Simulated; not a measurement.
**PrH₃: density, localisation and related maps**

```cif
data_structure
_symmetry_space_group_name_H-M 'P 1'
_symmetry_Int_Tables_number 1
_cell_length_a 4.0618
_cell_length_b 4.2309
_cell_length_c 4.5870
_cell_angle_alpha 90.000
_cell_angle_beta 90.000
_cell_angle_gamma 90.000
_cell_volume 78.83
loop_
_atom_site_label
_atom_site_type_symbol
_atom_site_fract_x
_atom_site_fract_y
_atom_site_fract_z
_atom_site_occupancy
Pr1 Pr 0.00000 0.00000 0.00000 1
H1 H 0.50000 0.00000 0.77826 1
H2 H 0.00000 0.00000 0.50000 1
H3 H 0.50000 0.00000 0.22174 1
```

Space group Pmmm; a structure generated by program, which may or may not match a known phase; computed without spin polarisation; no Hubbard U on the f states and no spin–orbit coupling.

These are results of DFT PBE, scalar-relativistic, plane waves, PAW; 4f electrons in the core of a trivalent norm-conserving potential, not measurements.

Core electrons are replaced by pseudopotentials, and the valence fields are smoothed inside the atomic spheres.

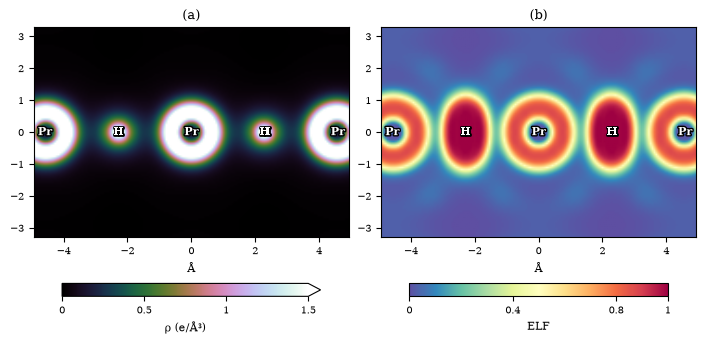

Figure 1. (a) valence pseudo-density; (b) electron localisation function on the (110) plane of the conventional cell.

**What do the fields say about this system?**

Atoms in the plane: Pr and H. Pr–H (2.29 Å): the density is about 0.46 e/Å³ at the midpoint; the ELF climbs to about 1 towards the hydrogen. Between the atoms the lowest density in this plane is 0.003 e/Å³. The features right at Pr lie inside the core regions, where the map follows smoothed inner orbitals and isn't to be read closely.

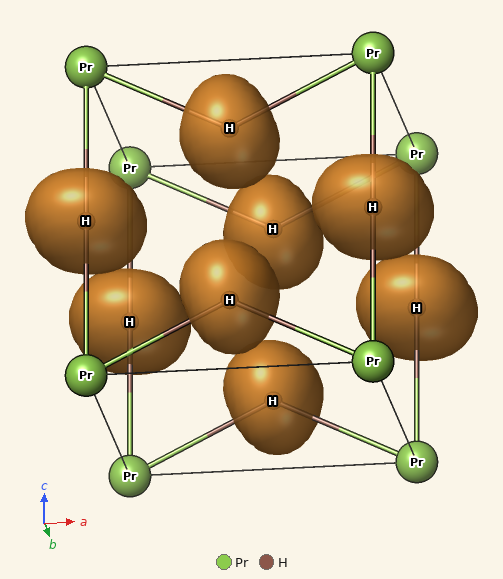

Figure 2. Isosurface of the ELF at 0.8 (orange), seen at an oblique angle. Core shells and regions of very low density are left out. Sticks mark near contacts.

**What do the ELF domains correspond to?**

The surface consists of three regions around hydrogen nuclei, counted in one cell of 4 atoms. Regions shared between cells count once. Along the contacts the grid gives the following. Pr–H (2.27 Å): the ELF climbs to about 1 towards the hydrogen.

**Metal or insulator at this level of theory?**

It has no gap at the Fermi level at this level of theory.

Run time: the PBE cell relaxation behind this (4 atoms in its input) needed 2.5 min of wall time on one thread of Intel Xeon at 2.7 GHz, with a peak memory of 0.76 GiB. Launch command: `dft run input.yaml --threads 1 --pin off --max-ram 2560MiB --backend cpu --events-out ev --progress --plain --runs-dir out`. The host was shared, and the program was a development build.
